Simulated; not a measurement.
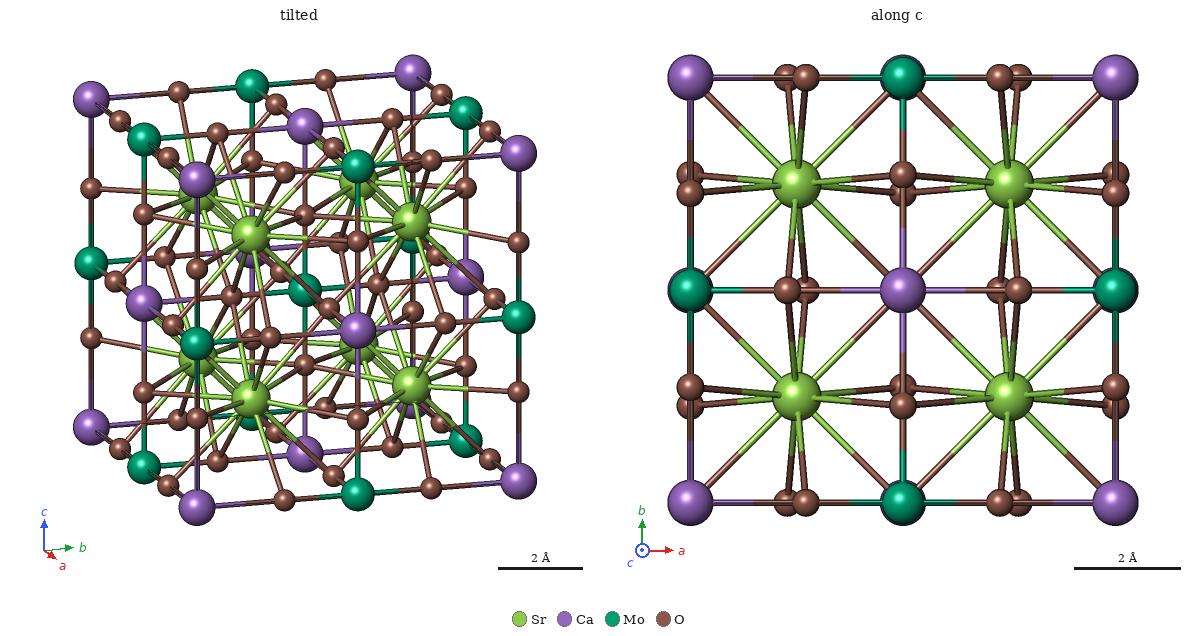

We look at a ball-and-stick model of the crystal slightly off an axis and along the c axis. Atoms at the boundary of the conventional unit cell (the box) are drawn once for each face, edge or corner they touch. Cell: a = 8.09 Å, b = 8.09 Å, c = 8.09 Å, α = 90.00°, β = 90.00°, γ = 90.00°.

Shown is a generated cell, made by putting these elements into a known structure type (the compound may or may not exist in this form), as it stood before any relaxation. A calculation with the program used it as input.

### State composition, symmetry and coordination.

It has the composition Sr$_{2}$CaMoO$_{6}$. It takes space group Fm-3m (No. 225) on a face-centred cubic lattice. The arrangement is known as double perovskite (elpasolite, K₂NaAlF₆ type). One cell contains 8 Sr, 4 Ca, 4 Mo, 24 O, 40 atoms in all. Sr is coordinated by twelve O in a distorted cuboctahedral arrangement at about 2.9 Å. The Ca atoms are each bonded to six O in an octahedral arrangement at about 2.2 Å. Mo is coordinated by six O in an octahedral arrangement at about 1.8 Å. O is linked to four Sr, one Ca and one Mo in a distorted octahedral arrangement (about 2.9 Å to Sr, 2.2 Å to Ca, 1.8 Å to Mo). With all bonds counted the structure is a three-dimensional framework. Leaving out the bonds to Ca and Sr, what remains is separate MoO6 groups.

The calculation used DFT, PAW plane waves, r2SCAN, spin-orbit, with cutoff 500 eV, k-points about 0.22 Å⁻¹ apart, Gaussian smearing of 0.018 eV, no moments seeded, so the run stays non-magnetic, spinor wavefunctions.

### Is the electronic structure metallic or gapped?

A semiconductor at this level, with a gap of 2.77 eV on the k-mesh.

### What charge does Bader's analysis assign to each element?

Sr +1.65 e; Ca +1.53 e; Mo +3.00 e; O -1.31 e.

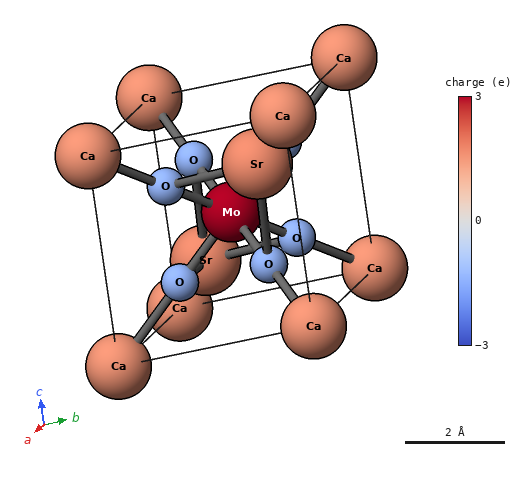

The atoms coloured by those charges. The run's cell of 10 atoms is drawn, so axes and origin can differ from the first picture.

### Are forces and stress small enough to call this relaxed?

No. The largest force is 2.07 eV/Å, on O. The pressure is 12.6 GPa, so the cell would expand.

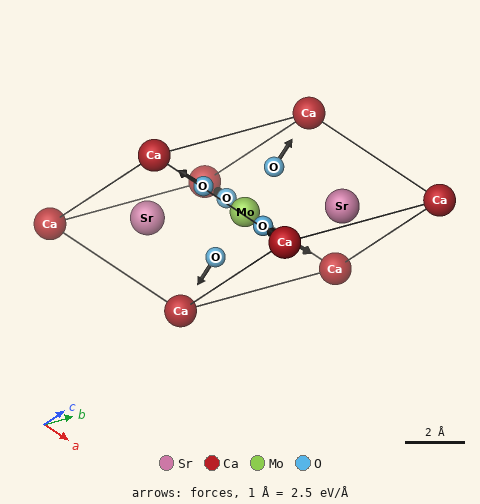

The forces as arrows. The run's cell of 10 atoms is drawn, so axes and origin can differ from the first picture.

The run behind this (10 atoms in its input) needed 2.4 min on 4 threads (processor not recorded). The program was a development build.
